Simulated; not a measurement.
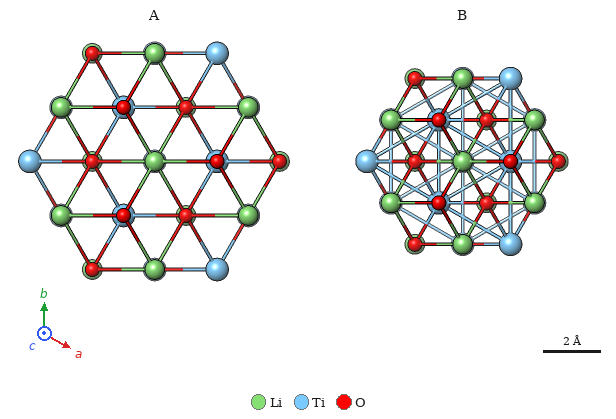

Two geometries of a crystal of LiTiO₂ (a generated structure, set up in R-3m) (coarse preliminary run), drawn at one scale. One is the start of a relaxation, the other its converged end. Style: ball-and-stick. Shown: the atoms within 5.8 Å of the atom that moves most (axes of the conventional cell (3 times the calculation's cell)), along the c axis. Lengths and directions refer to the drawn axes.

Computed with DFT PBE, scalar-relativistic, plane waves, PAW. Set-up: plane-wave cutoff 420 eV; k-point mesh 6 × 6 × 6; occupations gaussian; smearing width 0.1 eV; collinear spin; cell and atoms relaxed; force threshold 0.04 eV/Å; at most 70 steps.

Which of the two is the end point?

Structure B is the relaxed one. The largest moves relative to the cell, 0.13 Å, are those of O atoms. Li and Ti stay in place. The volume changes by −37.2 %, with a = b 3.810 → 2.921 Å (−23.3 %), c 13.993 → 14.963 Å (+6.9 %). Some distances before and after: Ti–Ti 3.810 → 2.921 Å, O–Ti 2.521 → 2.060 Å, Li–O 2.459 → 2.136 Å. Bond angles that change, for instance: Ti–O–Ti 98.1° → 90.3°, O–Ti–O 98.1° → 90.3°, O–Ti–O 81.9° → 89.7°. The space group stays R-3m (No. 166). After 8 accepted moves (10 points after the start) the energy has fallen by 1228 meV per atom. Largest force component: 2 eV/Å at the start, 0.013 eV/Å at the end. The pressure goes from −30.59 to 0.08 GPa. At 2 points the geometry stayed and the basis and grid were re-selected for the new cell (energy shift of 1.7 meV per atom at most each time). The run may lie on a higher electronic state than the lowest, so the end point isn't shown to be the ground-state structure.

Time and hardware: the PBE cell relaxation behind this (4 atoms in its input) needed 2.6 min of wall time on one thread of Intel Xeon at 2.5 GHz (Skylake/Cascade Lake), with a peak memory of 0.51 GiB. Launch command: `dft run input.yaml --threads 1 --pin off --max-ram 2560MiB --backend cpu --events-out ev --progress --plain --runs-dir out`. The host was shared, so the time is rough. The program was a development build.
